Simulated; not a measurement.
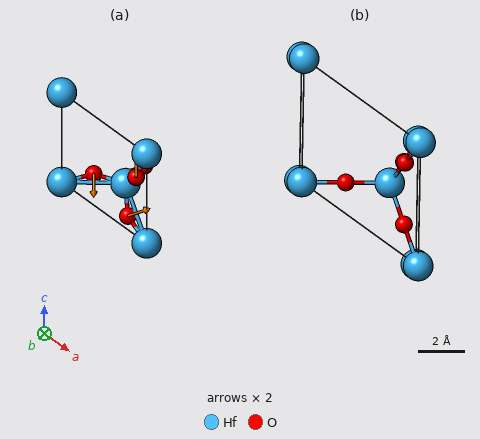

The structure of solid HfO2 (built on the SiO2-122 type type) before (left) and after (right) a relaxation, at one scale. The orange arrows give the displacements (the part carried along by the change of the cell is left out), 2 times their true length.

A ball-and-stick model of the cell of the calculation, seen along the b axis.

Computed with DFT, PBEsol, plane waves, PAW.

Input file:
```yaml
crystal:
  lattice:
    - [-2.26135322, 2.26135322, 3.33701843]
    - [2.26135322, -2.26135322, 3.33701843]
    - [2.26135322, 2.26135322, -3.33701843]
  atoms:
    - { symbol: Hf, position: [0.0, 0.0, 0.0] }
    - { symbol: Hf, position: [0.75, 0.25, 0.5] }
    - { symbol: O, position: [0.375, 0.22178613, 0.34678613] }
    - { symbol: O, position: [0.97178613, 0.625, 0.84678613] }
    - { symbol: O, position: [0.77821387, 0.125, 0.15321387] }
    - { symbol: O, position: [0.875, 0.02821387, 0.65321387] }
kpoints:
  mp_grid: { grid: [6, 6, 6] }
hamiltonian:
  xc: pbesol
scf:
  occupations: { method: fermi_dirac, width: 0.03 }
relax:
  f_tol: 0.01
  cell: {}
  max_steps: 120
```

Command:
```bash
dft run input.yaml --threads 2 --pin off --max-ram 2211MiB --backend cpu --events-out ev --progress --plain --runs-dir out
```

What changed between the two?

After 25 accepted moves (31 points after the start) the energy has fallen by 9169 meV per atom. The largest force component goes from 24 to under 0.0001 eV/Å. Pressure: 383.16 GPa at the start and 0.01 GPa at the end. The line search rejected the trial step at point 23 of the run, counted from 0. At 5 points the geometry stayed and the basis and grid were re-selected for the new cell (energy shift of 153 meV per atom at most each time). The largest moves relative to the cell, 0.61 Å, are those of O3, O4, O5 and O6. O3 goes along [0 −1 −1]. Hf stays in place. Cell: a = b = c 4.622 → 6.332 Å (+37.0 %), α 121.4° → 120.1°, β 121.4° → 120.1°, γ 87.6° → 89.9°. Volume +162.7 %. Some distances before and after: Hf1–Hf2 2.810 → 3.876 Å, Hf1–O3 1.472 → 1.938 Å. Near contacts open: Hf1–Hf2 (2.81 → 3.88 Å). Bond angles that change, for instance: Hf1–O3–Hf2 145.4° → 180.0°. The space group (tolerance 0.01 Å) goes from I-42d (No. 122) to I4_1/amd (No. 141).

The PBEsol relaxation behind this (6 atoms in its input) took 4.2 min of wall time on 2 threads of Arm Neoverse V1, with a peak memory of 0.53 GiB. The host was shared with other jobs. The program was a development build.
